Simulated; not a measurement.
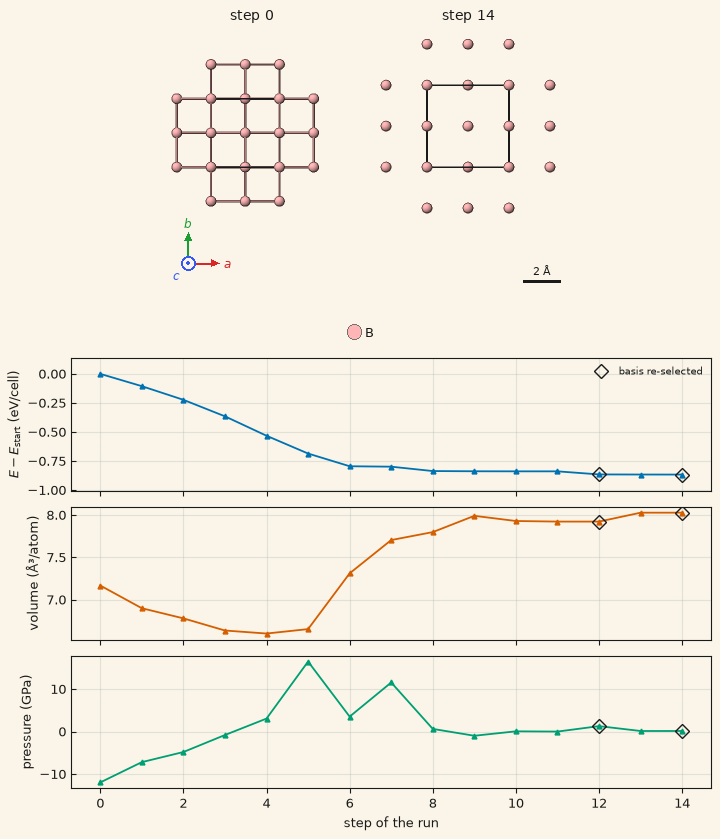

First and last geometry of a relaxation of solid B (built on the beta-tin_141 type) (coarse preliminary run), with the history of the run. A ball-and-stick model of the conventional cell (2 times the calculation's cell), seen along the c axis. Lengths and directions refer to the drawn axes.

Case: beta-tin type (I4_1/amd, No. 141).

These are results of DFT PBE, scalar-relativistic, plane waves, PAW, not measurements. (plane-wave cutoff 420 eV; k-point mesh 10 × 10 × 10; occupations gaussian; smearing width 0.1 eV; no spin polarisation; cell and atoms relaxed; force threshold 0.04 eV/Å; at most 70 steps)

### Read the history and describe the run.

It converged. No atom moves by more than 0.005 Å relative to the cell. The drawn cell changes as follows: a = b 3.746 → 4.487 Å (+19.8 %), c 2.043 → 1.595 Å (−21.9 %); the volume changes by +12.0 %. Some distances before and after: B–B 2.043 → 1.595 Å, B–B 1.941 → 2.279 Å. The space group stays I4_1/amd (No. 141). The energy falls by 0.866 eV per cell of the calculation in 12 accepted moves (14 points after the start). All forces vanish by symmetry, so only the cell relaxes. The pressure goes from −11.95 to 0.14 GPa. The SCF was repeated twice at an unchanged geometry on a basis and grid sized afresh for the cell, which shifted the energy by 26.5 meV per cell of the calculation at most. The run took about 18 core-seconds on a shared host.

```json
{"step": "0", "E − E(0), meV/atom": "0.00", "pressure, GPa": "-11.95", "volume, Å³/atom": "7.168", "note": ""}
{"step": "1", "E − E(0), meV/atom": "-52.90", "pressure, GPa": "-7.18", "volume, Å³/atom": "6.899", "note": ""}
{"step": "2", "E − E(0), meV/atom": "-111.56", "pressure, GPa": "-4.80", "volume, Å³/atom": "6.780", "note": ""}
{"step": "3", "E − E(0), meV/atom": "-182.59", "pressure, GPa": "-0.80", "volume, Å³/atom": "6.636", "note": ""}
{"step": "4", "E − E(0), meV/atom": "-266.07", "pressure, GPa": "3.06", "volume, Å³/atom": "6.601", "note": ""}
{"step": "5", "E − E(0), meV/atom": "-342.57", "pressure, GPa": "16.47", "volume, Å³/atom": "6.653", "note": ""}
{"step": "6", "E − E(0), meV/atom": "-397.24", "pressure, GPa": "3.52", "volume, Å³/atom": "7.311", "note": ""}
{"step": "7", "E − E(0), meV/atom": "-399.10", "pressure, GPa": "11.55", "volume, Å³/atom": "7.704", "note": ""}
{"step": "8", "E − E(0), meV/atom": "-417.89", "pressure, GPa": "0.63", "volume, Å³/atom": "7.798", "note": ""}
{"step": "9", "E − E(0), meV/atom": "-418.81", "pressure, GPa": "-0.98", "volume, Å³/atom": "7.990", "note": ""}
{"step": "10", "E − E(0), meV/atom": "-419.12", "pressure, GPa": "0.06", "volume, Å³/atom": "7.929", "note": ""}
{"step": "11", "E − E(0), meV/atom": "-419.14", "pressure, GPa": "0.01", "volume, Å³/atom": "7.922", "note": ""}
{"step": "12", "E − E(0), meV/atom": "-432.37", "pressure, GPa": "1.28", "volume, Å³/atom": "7.922", "note": "same geometry, new basis"}
{"step": "13", "E − E(0), meV/atom": "-432.85", "pressure, GPa": "0.14", "volume, Å³/atom": "8.028", "note": ""}
{"step": "14", "E − E(0), meV/atom": "-433.03", "pressure, GPa": "0.14", "volume, Å³/atom": "8.028", "note": "same geometry, new basis"}
```
